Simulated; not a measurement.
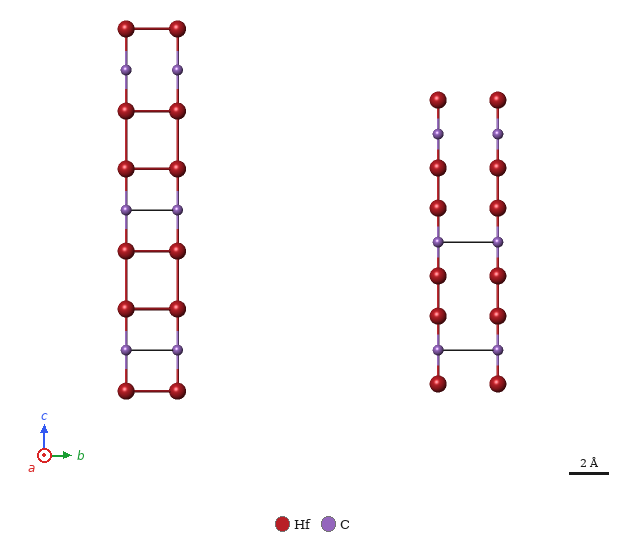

Two geometries of crystalline Hf₂C (a generated structure, set up in P6/mmm) (coarse preliminary run), drawn at one scale. One is the start of a relaxation, the other its converged end. The picture is a ball-and-stick view of the cell of the calculation, repeated 1 × 1 × 2 with one cell outlined, seen along the a axis.

Level of theory: DFT PBE, scalar-relativistic, plane waves, PAW. Settings: plane-wave cutoff 420 eV; k-point mesh 6 × 6 × 4; occupations gaussian; smearing width 0.1 eV; no spin polarisation; cell and atoms relaxed; force threshold 0.04 eV/Å; at most 70 steps.

**Which of the two is the end point?**

The left one is the relaxed one. The largest moves relative to the cell, 0.15 Å, are those of Hf atoms. C stays in place. Cell: a = b 3.560 → 3.064 Å (−13.9 %), c 5.577 → 7.229 Å (+29.6 %). Volume −4.0 %. Some distances before and after: Hf–Hf 2.075 → 2.988 Å, Hf–Hf 3.560 → 3.064 Å, C–Hf 1.751 → 2.121 Å. The space group stays P6/mmm (No. 191). Over 10 accepted moves (13 points after the start) the energy falls by 1936 meV per atom. Largest force component: 5.2 eV/Å at the start, 0.01 eV/Å at the end. Pressure: 41.39 GPa at the start and −0.02 GPa at the end. The line search rejected the trial step at point 8 of the run, counted from 0. At 2 points the geometry stayed and the basis and grid were re-selected for the new cell (energy shift of 32.3 meV per atom at most each time).

Time and hardware: the PBE cell relaxation behind this (3 atoms in its input) needed 80 s of wall time on one thread of Intel Xeon at 2.5 GHz (Skylake/Cascade Lake), with a peak memory of 0.39 GiB. Command: `dft run input.yaml --threads 1 --pin off --max-ram 2560MiB --backend cpu --events-out ev --progress --plain --runs-dir out`. The host was shared, so the time is rough. The program was a development build.
